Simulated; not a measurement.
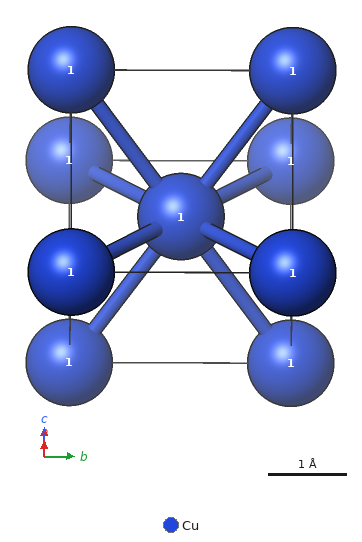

Figure 1. The structure as given in the input (ball-and-stick view of the cell 2 times as large as that of the calculation, set on its symmetry axes, seen at an oblique angle; atoms are numbered from 1 in the order of the input). Near neighbours in the crystal (not all of them lie inside the picture): Cu has 8 Cu at 2.46 Å.

**Cu: band-structure calculation**

The run: band-structure calculation of Cu (1 atom in the cell). Method and program: DFT r2SCAN, scalar-relativistic, plane waves, PAW, no spin polarisation.

The structure was made by a generator; it need not be a known phase. Figures and captions count atoms from 1; the log counts them from 0 in places.

What the program printed:
```
Engine: dft, aarch64-unknown-linux-gnu
Pseudopotentials: kind: paw
Pseudopotential: Cu, paw, valence charge 19, recommended cutoff 500 eV (meta_gga), Cu.paw
Functional definition: r2SCAN
  parameter k0 = 0.174
  parameter k1 = 0.065
  parameter a1 = 4.9479
  exchange = r2scan_x(k0 = k0, k1 = k1, a1 = a1)
  correlation = r2scan_c
Crystal: 1 atoms, lattice volume = 11.481 Å³
Basis set: ecut = 500 eV, 321 PW (Γ), exchange–correlation on 72×72×72 points (64 copies of the dense FFT grid, shifted against one another)
Bands: 14, of which v1, the nominal top of the filled ones, is band 10 counted from 1 (9 counted from 0)
Symmetry: 48 space group operations
Space group: Im-3m (ITA 229), of the structure as read, at distance tolerance 2.3e-5 Å
k-points: 256 of 8000
Non-local potential: Cu, projectors of the file, l = 0: 3, l = 1: 2, l = 2: 3, l = 3: 1
PAW form: soft (Blöchl's): semilocal exchange-correlation on the pseudo side does not see the compensation charge
PAW frozen core: Cu, regenerated for the run's functional (the file was generated under x = pbe(κ = 0.804, μ = 0.2195149727645171), c = pbe(β = 0.06672455060314922))
PAW one-centre angular grid: Cu, 590 points (default); XC on 160 Gauss nodes
Initial density: superposition of atomic densities (neutral atoms: chi_scale 0, normalization atom), corrected by the library's trained network
Initial wavefunctions: pseudopotential atomic-orbital guess
Functional: x = r2scan, c = r2scan; τ floored in thin density (d = 2e-4 eV/Å³)
SCF iter   1: F=—  HF=-6631.216294 eV  |F-HF|=—  |Δ(HF+E_count)|=         —  Δρ=3.91e-2  dr2=9.59e-2  dr2_τ=7.32e-4  ethr=1.77e-3  ⟨swp⟩=5.6  Hψ=18124  notcnv=0
preconditioner: auto → none  [metal: Δε(μ)=0.013 eV  Ē_g=18.532 eV  σ=0.050 eV  W_gap=0.14  n_scr=0 (ndim 8)  ℏωp=36.3 eV  f_vac=0.000  D(μ)=0.84/eV (n_scr^D=12)]
SCF iter   2: F=—  HF=-6631.227351 eV  |F-HF|=—  |Δ(HF+E_count)|=   1.11e-2  Δρ=3.88e-2  dr2=9.34e-2  dr2_τ=1.03e-3  ethr=5.05e-4  ⟨swp⟩=2.9  Hψ=8491  notcnv=0  defer=118
SCF iter   3: F=—  HF=-6631.198643 eV  |F-HF|=—  |Δ(HF+E_count)|=   2.87e-2  Δρ=3.68e-3  dr2=8.86e-4  dr2_τ=6.99e-6  ethr=4.92e-4  ⟨swp⟩=2.2  Hψ=5956  notcnv=0  defer=118
SCF iter   4: F=—  HF=-6631.198578 eV  |F-HF|=—  |Δ(HF+E_count)|=   6.49e-5  Δρ=7.19e-4  dr2=4.36e-5  dr2_τ=8.89e-7  ethr=4.66e-6  ⟨swp⟩=1.7  Hψ=4594  notcnv=0  defer=118
SCF iter   5: F=—  HF=-6631.198578 eV  |F-HF|=—  |Δ(HF+E_count)|=   3.01e-7  Δρ=1.67e-4  dr2=2.10e-6  dr2_τ=4.06e-8  ethr=2.30e-7  ⟨swp⟩=2.2  Hψ=4700  notcnv=0  defer=118
SCF iter   6: F=—  HF=-6631.198581 eV  |F-HF|=—  |Δ(HF+E_count)|=   3.11e-6  Δρ=3.83e-5  dr2=1.02e-7  dr2_τ=1.37e-9  ethr=1.10e-8  ⟨swp⟩=2.0  Hψ=4883  notcnv=0  defer=118
SCF iter   7: F=-6631.198581 eV  HF=-6631.198581 eV  |F-HF|=5.23e-10  |Δ(HF+E_count)|=   2.08e-8  Δρ=3.26e-6  dr2=5.16e-10  dr2_τ=2.47e-11  ethr=5.26e-10  ⟨swp⟩=6.0  Hψ=15447  notcnv=0
SCF 1 converged in 7 iterations: F = -6631.198581 eV  dr2 = 5.16e-10
  greatest PAW one-centre occupation: 1.000 electrons in one spin orbital (limit 2), on the Cu atom at site 0 (counted from 0), in its partial waves of l = 0
```

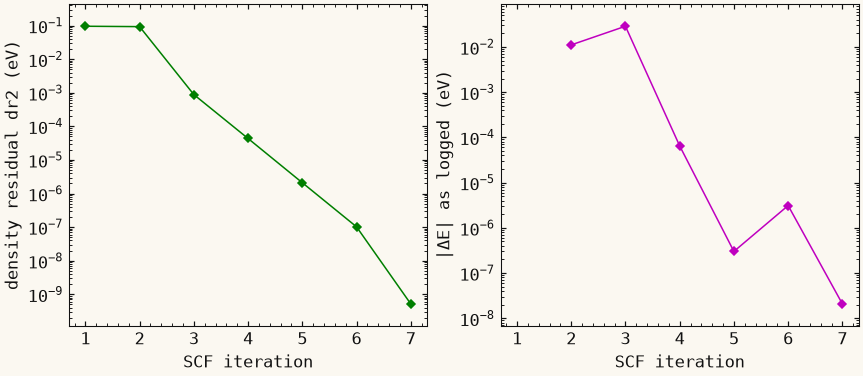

Figure 2. Convergence of the self-consistent field: density residual dr2 and size of the energy change against the SCF iteration. The residual falls at every step.

```
NSCF: frozen V_eff on 86 k-points
NSCF: frozen V_eff on 752 k-points
SCF converged after 7 iterations
Free energy (F): -6631.198581 eV
Harris-Foulkes:  -6631.198581 eV  (|F-HF|=5.23e-10)
Internal energy: -6631.197776 eV  (E = F + TS)
E sigma→0 (E₀):  -6631.198178 eV
Entropy (-TS):   -0.000804 eV (-0.804 meV/atom)
Fermi energy:    17.176659 eV
--- Per-component energies (eV) ---
  E_band       = -376.216722
  E_kinetic    = 299.954349
  E_local      = -4008.134930  (includes V_loc(G=0)·N_el)
  E_nonlocal   = 395.525998
  E_hartree    = 1771.788545
  E_xc         = -83.884061
  E_vxc        = -124.794573  (∫ρ·V_xc dr)
  E_paw        = -1678.237757  (= ΣΔE_a)
  E_vpaw       = -491.328101  (= ΣTr[D̂ρ^β])
  E_aug_tail   = 0.000156  (compensation charges beyond the density's cutoff)
  E_vtau       = 8.981366  (kinetic-family band-sum trace: ∫τ·v_τ [+ j·A + Jᵃ·Aᵃ] dr)
  E_ewald      = -3327.908968
  E_core_change = -0.301108  (= ΣΔE_core)
  E_smearing   = -0.000804  (= −TS)
  E_closure    = -0.000000  (closes the sum)
  Σ components = -6631.198581   (vs F -6631.198581, Δ=0.00e0)
--- Forces (eV/Å), atoms counted from 1 ---
  atom   1  Cu    -0.00000000     0.00000000     0.00000000
  max |Σ_I F_I| component: 3.94e-31 eV/Å
--- Stress (GPa, compression-positive) ---
       -0.108671       0.000000       0.000000
        0.000000      -0.108671      -0.000000
        0.000000      -0.000000      -0.108671
  P = ⅓ Tr σ = -0.1087 GPa (-1.087 kbar)
--- Band table (eV; the first three rows and the last of 256) ---
  k-point 0: bands = ["-99.3450", "-55.0969", "-55.0969", "-55.0969", "7.2217", "13.8879", "13.8879", "13.8879", "14.9464", "14.9464", "43.5154", "43.5154", "43.5154", "47.2105"]
  k-point 1: bands = ["-99.3446", "-55.1000", "-55.0980", "-55.0968", "7.3243", "13.8682", "13.8869", "13.9275", "14.9270", "14.9479", "42.3432", "43.2377", "43.2516", "45.8661"]
  k-point 2: bands = ["-99.3434", "-55.1090", "-55.1012", "-55.0967", "7.6295", "13.8115", "13.8803", "14.0438", "14.8774", "14.9526", "39.8466", "42.2910", "42.6540", "44.1014"]
  k-point 255: bands = ["-99.3137", "-55.1925", "-55.1925", "-55.1925", "12.1932", "12.1932", "15.5669", "15.5669", "15.5669", "25.9038", "25.9038", "25.9038", "31.3638", "31.3638"]
--- Löwdin populations: 1 site ---
  site symbol       q [e]
     0     Cu     18.8304
  spilling = 0.008928 (of n_electrons = 19.000000)
--- Bader charges: 1 site ---
  site symbol  charge [e]  shift [e]
     0     Cu      0.0000     0.0000
  estimated error of the sums over rays = 1.6e-7 e
```

File bader_charges.tsv:
```
# site	symbol	x_ang	y_ang	z_ang	partial_charge_e	electrons	volume_ang3	relative_density_drop	shared_charge_e	partial_wave_shift_e
# quadrature_error_electrons = 1.6e-7
0	Cu	0.0000	0.0000	0.0000	0.00000	29.00000	11.48	-	0.00000	0.00000
```

File populations.tsv:
```
# site	symbol	l	j	q
# orbitals = lowdin
# n_electrons = 19.000000
# spilling = 0.008928
0	Cu	0_3S	-	1.995739
0	Cu	0_4S	-	1.035054
0	Cu	1_3P	-	5.998928
0	Cu	2_3D	-	9.800645
```

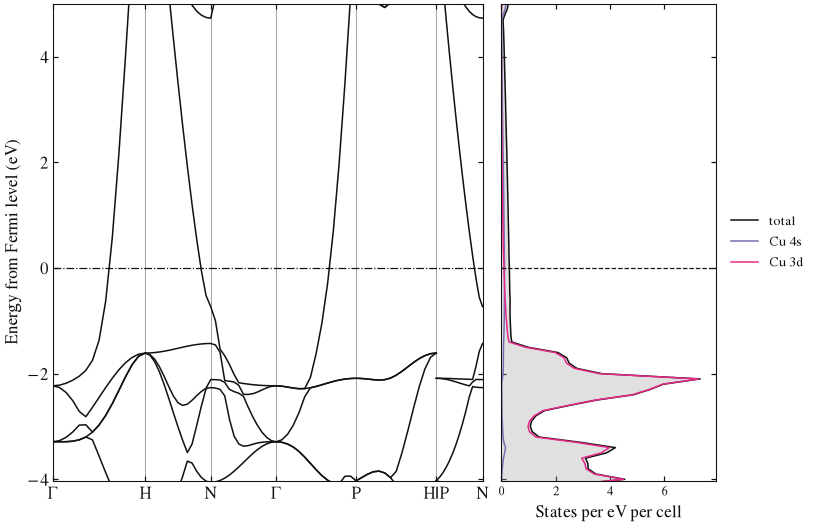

Figure 3. Band structure along Γ–H–N–Γ–P–H|P–N and density of states (projected on Löwdin-orthogonalised atomic shells), with energies from the Fermi level. Bands cross the Fermi level: a metal at this level of theory.

This output came from the following input.

Input:
```yaml
crystal:
  lattice:
    - [-1.4211420436, 1.4211420436, 1.4211420436]
    - [1.4211420436, -1.4211420436, 1.4211420436]
    - [1.4211420436, 1.4211420436, -1.4211420436]
  atoms:
    - { symbol: Cu, position: [0.0, 0.0, 0.0] }
basis:
  ecutwfc: 500
  ecutrho_ratio: 4
kpoints:
  mp_grid: { grid: [20, 20, 20] }
  band_path:
    path:
      - [[0.0, 0.0, 0.0], [0.5, -0.5, 0.5], [0.0, 0.0, 0.5], [0.0, 0.0, 0.0], [0.25, 0.25, 0.25], [0.5, -0.5, 0.5]]
      - [[0.25, 0.25, 0.25], [0.0, 0.0, 0.5]]
    npoints: 14
hamiltonian:
  xc: r2scan
scf:
  occupations: { method: gaussian, width: 0.05 }
output:
  forces: true
  stress: true
  eigenvalues: true
  populations: true
  dos: { projected: true, de: 0.02, nscf_kmesh: { grid: [30, 30, 30] } }
  bader: true
```

Key numbers:

- outcome: converged
- space group (tolerance 0.01 Å): Im-3m (229)
- electrons treated: 19
- free energy: −6631.1986 eV
- Fermi energy: 17.177 eV
- pressure: −0.11 GPa
- electronic character: metal
- largest force (length of the vector): under 0.001 eV/Å
- hardware: 2 threads of an Arm (aarch64) CPU, shared host
- wall time: 10 s (CPU time 20 s)
- peak memory: 0.42 GiB
